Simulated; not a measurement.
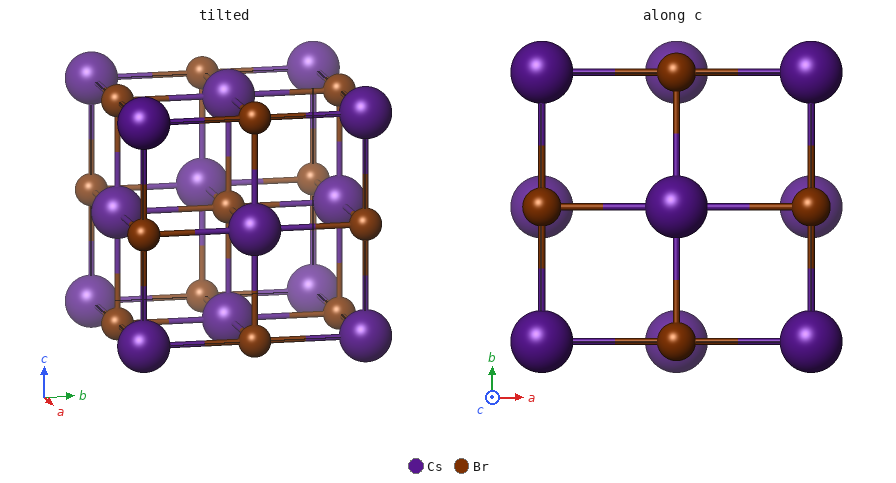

View slightly off an axis and along the c axis, drawn as a ball-and-stick model. The frame is the conventional unit cell; atoms at its boundary are shown with their periodic copies.

CsBr, rock salt (NaCl type), space group Fm-3m (No. 225), a = 7.314 Å, b = 7.314 Å, c = 7.314 Å, α = 90.00°, β = 90.00°, γ = 90.00°. Its origin is a structure type filled with these elements by a generator (whether the compound takes this form wasn't checked). Earlier steps of the study may have refined or changed the cell and positions. The program was used for an electronic-structure calculation on it.

This one geometry was computed with an electronic-structure code (DFT, plane waves, PAW) at six levels of theory: HSE06, r2SCANh, r2SCAN, PBE with spin-orbit coupling, dielectric-dependent PBE0 (fraction 1/eps_inf of PBE) and LDA. It was relaxed beforehand with r2SCAN.

Question: Which level gives the highest pressure at this volume, and what does that say about its equilibrium volume?

Answer: Highest: HSE06 (0.2 GPa), r2SCANh (0.0 GPa), r2SCAN (0.0 GPa), PBE with spin-orbit coupling (0.3 GPa) and dielectric-dependent PBE0 (fraction 1/eps_inf of PBE) (0.0 GPa), which points to the largest equilibrium volume. Lowest, with the smallest volume: LDA (-1.5 GPa). Levels within 0.5 GPa of each other can't be told apart.

Question: How does the band gap change with the level of theory?

Answer: LDA: a gap of 3.95 eV, direct; PBE with spin-orbit coupling: a gap of 4.19 eV, direct; r2SCAN: a gap of 4.91 eV, direct; HSE06: a gap of 5.47 eV, direct; r2SCANh: a gap of 5.52 eV, direct; dielectric-dependent PBE0 (fraction 1/eps_inf of PBE): a gap of 7.26 eV, direct.

Question: Collect the results in a table.

Answer:
| level | cutoff (eV) | k-mesh of the run's cell | gap (eV) | pressure (GPa) |
| --- | --- | --- | --- | --- |
| HSE06 | 420 | 4×4×4 | 5.47 | 0.2 |
| r2SCANh | 500 | 4×4×4 | 5.52 | 0.0 |
| r2SCAN | 500 | 6×6×6 | 4.91 | 0.0 |
| PBE with spin-orbit coupling | 420 | 6×6×6 | 4.19 | 0.3 |
| dielectric-dependent PBE0 (fraction 1/eps_inf of PBE) | 420 | 4×4×4 | 7.26 | 0.0 |
| LDA | 420 | 6×6×6 | 3.95 | -1.5 |

Gaps are taken on the k-mesh, the band path or extra points of each run.

Time and hardware: 6 timed runs behind this (inputs of 2 atoms) took 1.9 to 83 s of wall time each (median 38 s), on 2 threads (processor not recorded). Among them: LDA single point, 1.9 s; r2SCAN single point, 5.4 s; HSE06 single point, 65 s; r2SCANh single point, 82 s. Each time covers all that its run computed. The program was a development build.
